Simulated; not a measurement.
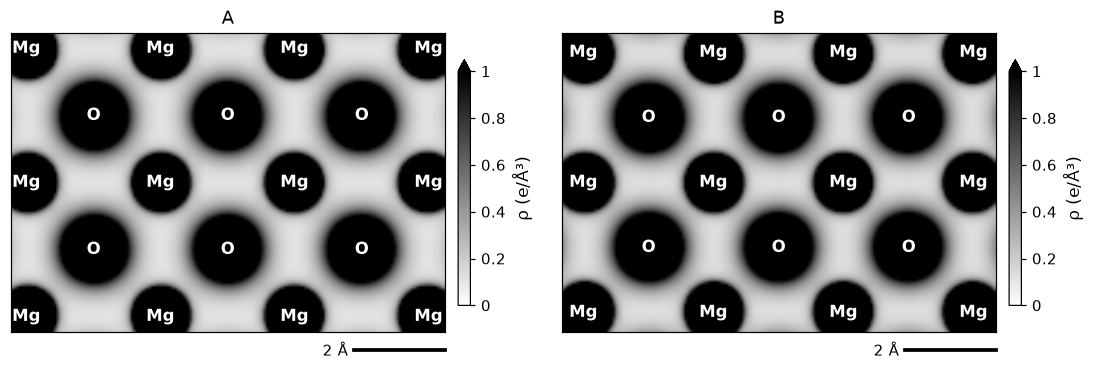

MgO. The valence pseudo-density of two cells that differ in size and shape, on the (110) plane of each (indices in the axes of the calculation cell), at one length scale and on one colour scale: A has 9.3 Å³ an atom and B 8.9.

The calculation used DFT, r2SCAN, plane waves, PAW.

The density is the valence pseudo-density of a PAW calculation; it isn't the true density close to the nuclei.

The larger cell:

```yaml
crystal:
  lattice:
    - [0.00000, 2.10217, 2.10217]
    - [2.10217, 0.00000, 2.10217]
    - [2.10217, 2.10217, 0.00000]
  atoms:
    - { symbol: Mg, position: [0.00000, 0.00000, 0.00000] }
    - { symbol: O, position: [0.50000, 0.50000, 0.50000] }
```

The smaller cell: a = 2.959 Å, b = 2.959 Å, c = 2.884 Å, α = 60.84°, β = 60.84°, γ = 58.33°.

> What does the compression do to the bonding and the properties?

From the larger cell to the smaller, the shortest Mg–O contact goes from 2.10 to 2.04 Å, and the density at its midpoint from 0.34 to 0.39 e/Å³; the pressure goes from 0.0 to 8 GPa; the Kohn–Sham gap goes from 5.7 eV to 6.0 eV.

Cost: of two timed runs behind this (r2SCAN single point; inputs of 2 atoms), the shorter took 0.98 s of wall time and the longer 1.5 s, on 2 threads of AMD EPYC 7R13 (Zen 3). The hosts were shared with other jobs. The program was a development build.
